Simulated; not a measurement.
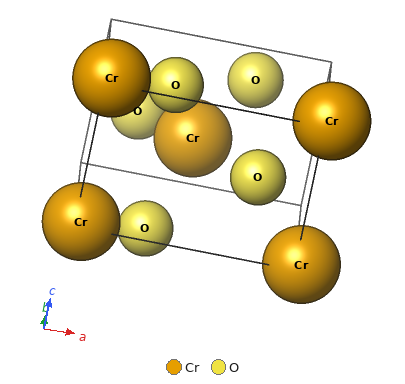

A spheres-only rendering, viewed from a general direction. Lines trace the edges of the simulation cell.

```
CELL_PARAMETERS angstrom
4.36015 -0.02887 0.02799
-0.02887 4.40568 0.02769
0.01847 0.01827 2.95967
ATOMIC_POSITIONS crystal
Cr 0.02912 0.10055 0.00045
Cr 0.45232 0.55545 0.50620
O 0.32105 0.30351 0.94913
O 0.19772 0.81436 0.49886
O 0.67611 0.69552 0.91445
O 0.76421 0.25869 0.45782
```

Level of theory: DFT, PAW plane waves, PBEsol+U. Settings were 420 eV cutoff, a 4×4×6 mesh of k-points, Gaussian smearing of 0.011 eV, U = 7.58 eV and J = 0.88 eV on Cr d, spinor wavefunctions.

### What magnetic order and moments does the run give?

In the lowest state found: ferromagnetic (within this cell). Site moments: 2 Cr +1.9 to +2.4 μB. The net spin moment of the whole cell is 4.0 μB, including what lies between the atoms and on sites without an arrow.

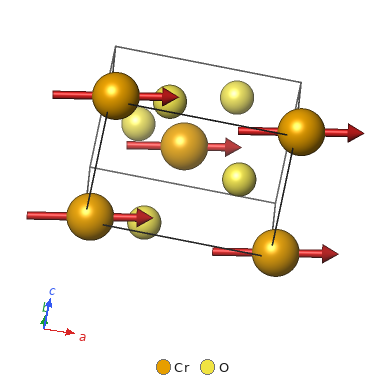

Arrows are the site magnetic moments above 0.25 μB (those induced on non-metal atoms are left out); longer means larger, in their computed directions (spin part only); red points roughly along the largest moment (counted as +), blue roughly against it and purple across it. The run used spinors without spin-orbit coupling, so the overall direction is arbitrary.

Shown is a known structure type with the cell strained and the atoms shaken on purpose, as it stood before any relaxation. It was run through an electronic-structure code as a DFT input.

At this level of theory the cell isn't at rest (compressed, at 35 GPa and force components up to 11.1 eV/Å), so its distances can differ from those at equilibrium, the more so the softer the solid, and its magnetic state may change on relaxation.

Timing: the run behind this (6 atoms in its input) took 2.1 min of wall time on 2 threads of Arm Neoverse V2, with a peak memory of 0.85 GiB. The command was `dft run input.yaml --threads 2 --pin off --max-ram 5120MiB --backend cpu --events-out ev --progress --plain --runs-dir out`. The host was shared, and the program was a development build.
